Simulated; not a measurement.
# Band-structure calculation, with input and output: MgSe

The run: band-structure calculation of MgSe (P2₁, 4 atoms in the cell). Method and program: DFT, PBE, plane waves, PAW, no spin polarisation.

The structure was built on a prototype by a generator. The geometry comes from this level: r2SCAN (a point of a series of strains). It belongs to a series of runs on one base structure; here: shear_xy strain -2.5%. Figures and captions count atoms from 1; the log counts them from 0 in places.

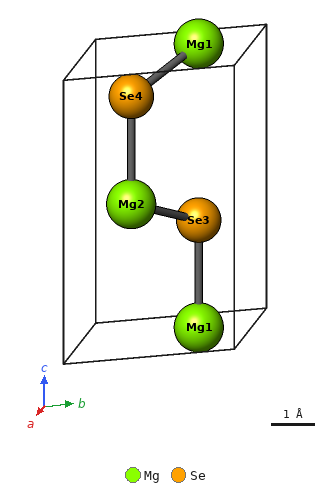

*The input geometry (ball-and-stick view of the cell of the calculation, seen slightly off an axis; atoms are numbered from 1 in the order of the input).*

Near neighbours in the crystal (not all of them lie inside the picture): Mg has 4 Se at 2.57 to 2.58 Å; Se has 4 Mg at 2.57 to 2.58 Å.

**Results in brief**

```tsv
quantity	value
outcome	converged
space group (tolerance 0.01 Å)	P2₁ (4)
electrons treated	52
free energy	−14790.7939 eV
Fermi energy	5.569 eV
gap on the k-point mesh	2.66 eV
pressure	1.12 GPa
largest force (length of the vector)	0.005 eV/Å
hardware	4 threads of Arm Neoverse V2, 24 GiB of memory available, shared host
wall time	16 s (CPU time 61 s)
peak memory	0.74 GiB
```

**Input file**
```yaml
crystal:
  lattice:
    - [4.2228066785, -0.0527850835, 0.0]
    - [-2.1571165625, 3.6834504006, 0.0]
    - [0.0, 0.0, 6.8121621423]
  atoms:
    - { symbol: Mg, position: [0.3336240908, 0.6665823067, -0.0019095932] }
    - { symbol: Mg, position: [0.6663759092, 0.3334176933, 0.4980904068] }
    - { symbol: Se, position: [0.3392514841, 0.6669407672, 0.3769095932] }
    - { symbol: Se, position: [0.6607485159, 0.3330592328, 0.8769095932] }
kpoints:
  mp_grid: { grid: [12, 12, 4] }
  band_path:
    path:
      - [0.0, 0.0, 0.0]
      - [0.5, 0.0, 0.0]
      - [0.3333333333, 0.3333333333, 0.0]
      - [0.0, 0.0, 0.5]
      - [0.5, 0.0, 0.5]
      - [0.3333333333, 0.3333333333, 0.5]
    npoints: 1
hamiltonian:
  xc: pbe
scf:
  occupations: { method: fermi_dirac, width: 0.02 }
  n_extra_bands: 5
output:
  forces: true
  stress: true
  eigenvalues: true
```

Run as:
```bash
dft run input.yaml --threads 4 --pin off --max-ram 4608MiB --backend cpu --events-out ev --progress --plain --runs-dir out
```

**The program's output**
```
scf.n_extra_bands = 5 over 26 filled bands (N_el = 52.0): the run solves 31 bands
Engine: dft, aarch64-unknown-linux-gnu
Pseudopotentials: kind: paw
Pseudopotential: Mg, paw, valence charge 10, recommended cutoff 420 eV (normal), Mg.paw
Pseudopotential: Se, paw, valence charge 16, recommended cutoff 420 eV (normal), Se.paw
Functional definition: PBE
  parameter kappa = 0.804
  parameter beta = 0.06672455060314922
  exchange = pbe_x(kappa = kappa, mu = beta*pi^2/3)
  correlation = pbe_c(beta = beta)
Crystal: 4 atoms, lattice volume = 105.184 Å³
Basis set: ecut = 420 eV, 2029 PW (Γ), exchange–correlation on 60×60×96 points (8 copies of the dense FFT grid, shifted against one another)
Bands: 31, of which v1, the nominal top of the filled ones, is band 26 counted from 1 (25 counted from 0)
Symmetry: 2 space group operations
Space group: P21 (ITA 4), of the structure as read, at distance tolerance 4.7e-5 Å
k-points: 222 of 576 (time reversal used)
Non-local potential: Mg, projectors of the file, l = 0: 3, l = 1: 2, l = 2: 1
Non-local potential: Se, projectors of the file, l = 0: 2, l = 1: 2, l = 2: 3, l = 3: 1
PAW form: soft (Blöchl's): semilocal exchange-correlation on the pseudo side does not see the compensation charge
PAW one-centre angular grid: Mg, 110 points (default); XC on 64 Gauss nodes
PAW one-centre angular grid: Se, 590 points (default); XC on 64 Gauss nodes
Initial density: superposition of atomic densities (neutral atoms: chi_scale 0, normalization atom), corrected by the library's trained network
Initial wavefunctions: pseudopotential atomic-orbital guess
Functional: x = pbe(κ = 0.804, μ = 0.2195149727645171), c = pbe(β = 0.06672455060314922)
SCF iter   1: F=—  HF=-14790.794813 eV  |F-HF|=—  |Δ(HF+E_count)|=         —  Δρ=5.82e-4  dr2=5.34e-4  ethr=1.77e-3  ⟨swp⟩=6.3  Hψ=30150  notcnv=0
preconditioner: auto → Resta (q_TF=auto, 2.426 Å⁻¹)  ε∞=3.2  [insulator: Δε(μ)=2.651 eV  Ē_g=9.703 eV  σ=0.020 eV  W_gap=1.00  n_scr=22 (ndim 8)  ℏωp=14.5 eV  f_vac=0.116  D(μ)=0.00/eV (n_scr^D=0)  ε∞_Penn≈3.2]
SCF iter   2: F=—  HF=-14790.793930 eV  |F-HF|=—  |Δ(HF+E_count)|=   8.83e-4  Δρ=3.42e-4  dr2=1.90e-4  ethr=1.03e-6  ⟨swp⟩=2.4  Hψ=14654  notcnv=0  defer=36
SCF iter   3: F=—  HF=-14790.793914 eV  |F-HF|=—  |Δ(HF+E_count)|=   1.67e-5  Δρ=1.40e-4  dr2=1.64e-5  ethr=3.66e-7  ⟨swp⟩=2.6  Hψ=12217  notcnv=0  defer=36
SCF iter   4: F=—  HF=-14790.793929 eV  |F-HF|=—  |Δ(HF+E_count)|=   1.49e-5  Δρ=6.70e-5  dr2=3.83e-6  ethr=3.15e-8  ⟨swp⟩=2.0  Hψ=11988  notcnv=0  defer=36
SCF iter   5: F=—  HF=-14790.793933 eV  |F-HF|=—  |Δ(HF+E_count)|=   3.95e-6  Δρ=2.25e-5  dr2=5.56e-7  ethr=7.36e-9  ⟨swp⟩=2.0  Hψ=9755  notcnv=0  defer=36
SCF iter   6: F=-14790.793933 eV  HF=-14790.793933 eV  |F-HF|=3.44e-9  |Δ(HF+E_count)|=   4.74e-7  Δρ=4.80e-6  dr2=2.03e-8  ethr=1.92e-10  ⟨swp⟩=8.2  Hψ=32113  notcnv=0
SCF 1 converged in 6 iterations: F = -14790.793933 eV  dr2 = 2.03e-8
  greatest PAW one-centre occupation: 1.000 electrons in one spin orbital (limit 2), on the Mg atom at site 1 (counted from 0), in its partial waves of l = 0
NSCF: frozen V_eff on 6 k-points
SCF converged after 6 iterations
Free energy (F): -14790.793933 eV
Harris-Foulkes:  -14790.793933 eV  (|F-HF|=3.44e-9)
Internal energy: -14790.793933 eV  (E = F + TS)
E sigma→0 (E₀):  -14790.793933 eV
Fermi energy:    5.569425 eV
--- Per-component energies (eV) ---
  E_band       = -1546.224261
  E_kinetic    = 391.623251
  E_local      = -8831.256223  (includes V_loc(G=0)·N_el)
  E_nonlocal   = -1002.537016
  E_hartree    = 3892.788440
  E_xc         = -268.236127
  E_vxc        = -273.549391  (∫ρ·V_xc dr)
  E_paw        = -4406.408055  (= ΣΔE_a)
  E_vpaw       = 383.911057  (= ΣTr[D̂ρ^β])
  E_aug_tail   = -0.001180  (compensation charges beyond the density's cutoff)
  E_ewald      = -4566.767023
  E_smearing   = -0.000000  (= −TS)
  E_closure    = 0.000000  (closes the sum)
  Σ components = -14790.793933   (vs F -14790.793933, Δ=0.00e0)
--- Forces (eV/Å), atoms counted from 1 ---
  atom   1  Mg    -0.00148540     0.00015136    -0.00351936
  atom   2  Mg     0.00148540    -0.00015136    -0.00351936
  atom   3  Se     0.00326922     0.00016913     0.00346039
  atom   4  Se    -0.00326922    -0.00016913     0.00346039
  max |Σ_I F_I| component: 1.18e-4 eV/Å
--- Stress (GPa, compression-positive) ---
        1.116558       0.378356       0.000000
        0.378356       1.151190       0.000000
        0.000000       0.000000       1.083886
  P = ⅓ Tr σ = 1.1172 GPa (11.172 kbar)
--- Band table (eV; the first three rows and the last of 222) ---
  k-point 0: bands = ["-70.2178", "-70.2177", "-41.3477", "-41.3476", "-41.3462", "-41.3461", "-41.3444", "-41.3443", "-41.3423", "-41.3423", "-41.3398", "-41.3397", "-36.9755", "-36.9744", "-36.9724", "-36.9722", "-36.9693", "-36.9691", "-7.4491", "-6.8668", "0.9824", "3.6475", "3.7970", "4.1111", "4.2106", "4.2281", "6.8858", "8.1437", "10.9121", "11.1684", "11.5990"]
  k-point 1: bands = ["-70.2178", "-70.2177", "-41.3476", "-41.3476", "-41.3462", "-41.3461", "-41.3444", "-41.3443", "-41.3423", "-41.3423", "-41.3398", "-41.3397", "-36.9753", "-36.9745", "-36.9724", "-36.9722", "-36.9693", "-36.9691", "-7.3729", "-6.9628", "1.3176", "3.4381", "3.7107", "3.8541", "4.0379", "4.1463", "7.6553", "8.2809", "10.9144", "11.1460", "11.2103"]
  k-point 2: bands = ["-70.2178", "-70.2178", "-41.3476", "-41.3476", "-41.3461", "-41.3461", "-41.3444", "-41.3444", "-41.3423", "-41.3423", "-41.3398", "-41.3398", "-36.9748", "-36.9748", "-36.9724", "-36.9724", "-36.9692", "-36.9692", "-7.1776", "-7.1776", "2.2240", "2.2240", "3.8691", "3.8691", "3.9965", "3.9965", "8.4004", "8.4004", "11.1157", "11.1157", "11.2143"]
  k-point 221: bands = ["-70.2177", "-70.2177", "-41.3474", "-41.3474", "-41.3460", "-41.3460", "-41.3443", "-41.3443", "-41.3423", "-41.3423", "-41.3398", "-41.3398", "-36.9750", "-36.9750", "-36.9726", "-36.9726", "-36.9703", "-36.9703", "-6.8132", "-6.8132", "1.0613", "1.0613", "3.3926", "3.3926", "3.4601", "3.4601", "8.2989", "8.2989", "9.8619", "9.8619", "12.9032"]
```

**File bands.tsv**
```
# k_distance	band_0	band_1	band_2	band_3	band_4	band_5	band_6	band_7	band_8	band_9	band_10	band_11	band_12	band_13	band_14	band_15	band_16	band_17	band_18	band_19	band_20	band_21	band_22	band_23	band_24	band_25	band_26	band_27	band_28	band_29	band_30
# fermi_ev = 5.569425
# lock_threshold_ev = 1e-6
# [0, 0, 0] at k_distance = 0.000000
# [0.5, 0, 0] at k_distance = 0.868501
# [0.3333333333, 0.3333333333, 0] at k_distance = 1.359191
# [0, 0, 0.5] at k_distance = 2.463005
# [0.5, 0, 0.5] at k_distance = 3.331506
# [0.3333333333, 0.3333333333, 0.5] at k_distance = 3.822196
# levels_relative_to = fermi_ev
# free_energy_ev = -14790.793933
# largest_residual_norms_ev = 8.606e-4 7.577e-4 4.670e-4 4.569e-4 4.842e-4 5.559e-4 4.611e-4 6.073e-4 5.585e-4 5.510e-4 4.631e-4 4.529e-4 8.072e-4 8.782e-4 1.056e-3 1.159e-3 7.545e-4 8.294e-4 2.014e-3 1.847e-3 1.324e-3 1.794e-3 1.372e-3 1.564e-3 5.133e-4 5.421e-4 8.742e-4 6.571e-4 4.776e-4 9.871e-4 6.759e-4
0.000000	-75.787202	-75.787167	-46.917084	-46.916991	-46.915613	-46.915513	-46.913814	-46.913743	-46.911749	-46.911729	-46.909226	-46.909135	-42.544881	-42.543794	-42.541825	-42.541597	-42.538711	-42.538536	-13.018491	-12.436217	-4.586984	-1.921900	-1.772453	-1.458349	-1.358838	-1.341282	1.316399	2.574296	5.342639	5.598974	6.029571
0.868501	-75.787167	-75.787156	-46.916973	-46.916870	-46.915464	-46.915371	-46.913677	-46.913645	-46.911643	-46.911598	-46.909239	-46.909183	-42.545206	-42.544421	-42.542480	-42.542387	-42.539213	-42.538853	-12.456046	-12.256402	-4.365320	-3.821920	-3.247515	-2.647751	-2.253336	-1.857812	2.733291	3.229159	3.751036	5.394575	6.584580
1.359191	-75.787162	-75.787161	-46.916908	-46.916856	-46.915376	-46.915328	-46.913719	-46.913660	-46.911687	-46.911639	-46.909239	-46.909163	-42.544822	-42.544372	-42.542616	-42.542193	-42.539618	-42.539208	-12.323716	-12.321936	-3.763719	-3.745184	-3.723832	-2.710664	-2.704921	-2.693961	3.052907	5.365964	5.501633	5.616269	5.937664
2.463005	-75.787185	-75.787185	-46.917034	-46.917034	-46.915564	-46.915564	-46.913780	-46.913780	-46.911741	-46.911741	-46.909180	-46.909180	-42.544252	-42.544252	-42.541779	-42.541779	-42.538639	-42.538639	-12.747068	-12.747068	-3.345440	-3.345440	-1.700345	-1.700345	-1.572932	-1.572932	2.830942	2.830942	5.546225	5.546225	5.644870
3.331506	-75.787162	-75.787162	-46.916921	-46.916921	-46.915418	-46.915418	-46.913661	-46.913661	-46.911621	-46.911621	-46.909211	-46.909211	-42.544898	-42.544898	-42.542352	-42.542352	-42.539028	-42.539028	-12.354841	-12.354841	-4.437167	-4.437167	-2.293646	-2.293646	-2.184923	-2.184923	2.707129	2.707129	4.216157	4.216157	7.107634
3.822196	-75.787161	-75.787161	-46.916882	-46.916882	-46.915352	-46.915352	-46.913691	-46.913691	-46.911663	-46.911663	-46.909201	-46.909201	-42.544672	-42.544672	-42.542358	-42.542358	-42.539382	-42.539382	-12.318678	-12.318678	-4.193650	-4.193650	-3.302320	-3.302320	-1.898189	-1.898189	3.689631	3.689631	4.654634	4.654634	6.444244
```

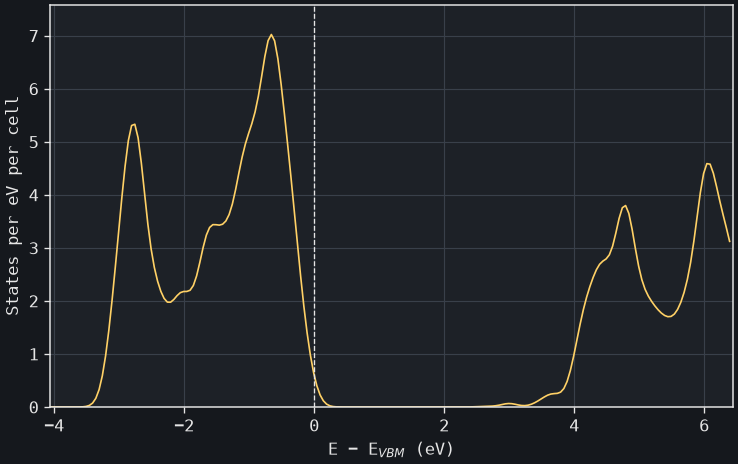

*Density of states (the curve is built from the levels of the k mesh with Gaussians 0.3 eV wide, which also blur the band edges), with energies from the valence-band top.*

There is a gap of 2.66 eV on the k-point mesh. Small ripples come from the finite k-point mesh.
